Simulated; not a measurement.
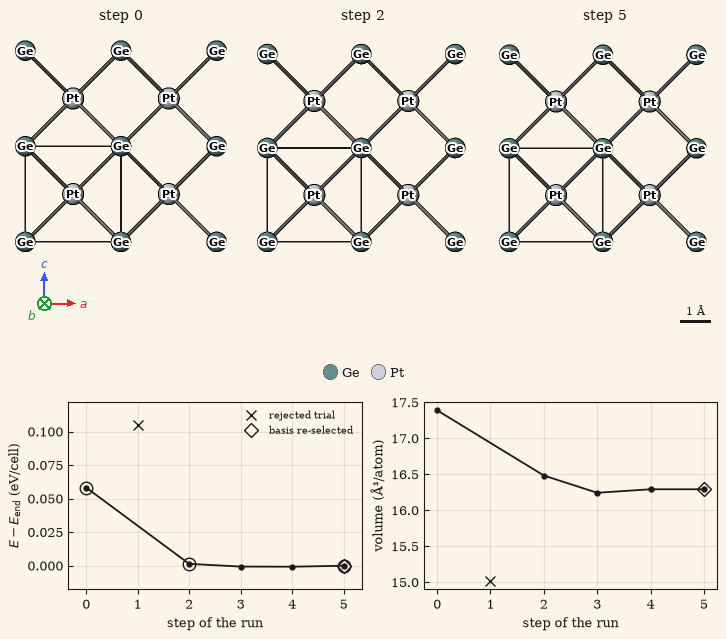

Frames of a relaxation of solid GePt (a generated structure, set up in Pm-3m) (coarse preliminary run), marked on the history of the run. Style: ball-and-stick. Shown: the cell of the calculation, repeated 2 × 1 × 2 with one cell outlined, along the b axis.

Theory: DFT PBE, scalar-relativistic, plane waves, PAW. (plane-wave cutoff 420 eV; k-point mesh 6 × 6 × 6; occupations gaussian; smearing width 0.1 eV; no spin polarisation; cell and atoms relaxed; force threshold 0.04 eV/Å; at most 70 steps)

Describe the path.

Answer. Over 3 accepted moves (5 points after the start) the energy falls by 58.3 meV per cell of the calculation. All forces vanish by symmetry, so only the cell relaxes. Pressure: −7.68 GPa at the start and 0.02 GPa at the end. The line search rejected the trial step at point 1 of the run, counted from 0. The SCF was repeated once at an unchanged geometry on a basis and grid sized afresh for the cell, which shifted the energy by 0.7 meV per cell of the calculation at most. No atom moves by more than 0.005 Å relative to the cell. The volume changes by −6.3 %, with a = b = c 3.264 → 3.194 Å (−2.1 %). Some distances before and after: Ge–Pt 2.827 → 2.766 Å. The space group stays Pm-3m (No. 221). Energy changes below include the shifts from bases selected anew. From step 0 to 2: volume −5.2 %, energy −56.9 meV per cell of the calculation. From step 2 to 5: volume −1.2 %, energy −1.4 meV per cell of the calculation.

| step | E − E(0), meV/atom | pressure, GPa | volume, Å³/atom | note |
| --- | --- | --- | --- | --- |
| 0 | 0.00 | -7.68 | 17.391 |  |
| 1 | 23.53 | 14.38 | 15.019 | rejected |
| 2 | -28.45 | -1.70 | 16.485 |  |
| 3 | -29.46 | 0.46 | 16.245 |  |
| 4 | -29.52 | 0.01 | 16.294 |  |
| 5 | -29.15 | 0.02 | 16.294 | same geometry, new basis |

The PBE cell relaxation behind this (2 atoms in its input) took 15 s (wall time) on one thread of Intel Xeon at 2.5 GHz (Skylake/Cascade Lake), with a peak memory of 0.33 GiB. Launch command: `dft run input.yaml --threads 1 --pin off --max-ram 2560MiB --backend cpu --events-out ev --progress --plain --runs-dir out`. The host was shared, so the time is rough. The program was a development build.
